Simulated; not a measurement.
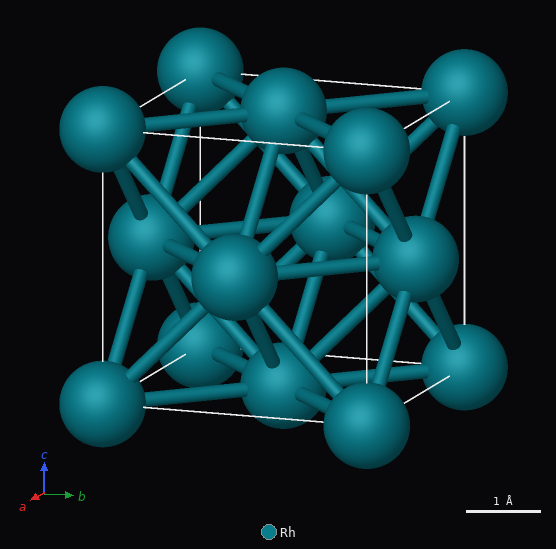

An orthographic ball-and-stick view of the structure, slightly off an axis. The wireframe shows the conventional unit cell.

Rh, face-centred cubic (Cu type), space group Fm-3m (No. 225), a = 3.830 Å, b = 3.830 Å, c = 3.830 Å, α = 90.00°, β = 90.00°, γ = 90.00°. The structure was taken from a random cell made by a generator, so it need not be a real form of the element. Earlier steps of the study may have refined or changed the cell and positions. It was run through an electronic-structure code as a DFT input.

This one geometry was computed with an electronic-structure code (DFT, plane waves, PAW) at three levels of theory: PBEsol, PBE and r2SCAN.

Which level gives the highest pressure at this volume, and what does that say about its equilibrium volume?

Highest: PBE (0.0 GPa), which points to the largest equilibrium volume. Lowest, with the smallest volume: PBEsol (-10.5 GPa). Levels within 0.5 GPa of each other can't be told apart.

How does the band gap change with the level of theory?

All levels give a metal.

Collect the results in a table.

| level | cutoff (eV) | k-mesh of the run's cell | gap (eV) | pressure (GPa) |
| --- | --- | --- | --- | --- |
| PBEsol | 420 | 24×24×24 | metal | -10.5 |
| PBE | 420 | 24×24×24 | metal | 0.0 |
| r2SCAN | 500 | 24×24×24 | metal | -6.2 |

Gaps are taken on the k-mesh, the band path or extra points of each run.

Wall times: PBE single point, 11 s; PBEsol single point, 12 s; r2SCAN single point, 22 s. They ran on one thread of Arm Neoverse V2. Launch command: `dft run input.yaml --threads 1 --pin off --max-ram 2560MiB --backend cpu --events-out ev --progress --plain --runs-dir out`. Each time covers all that its run computed. The hosts were shared, and the program was a development build.
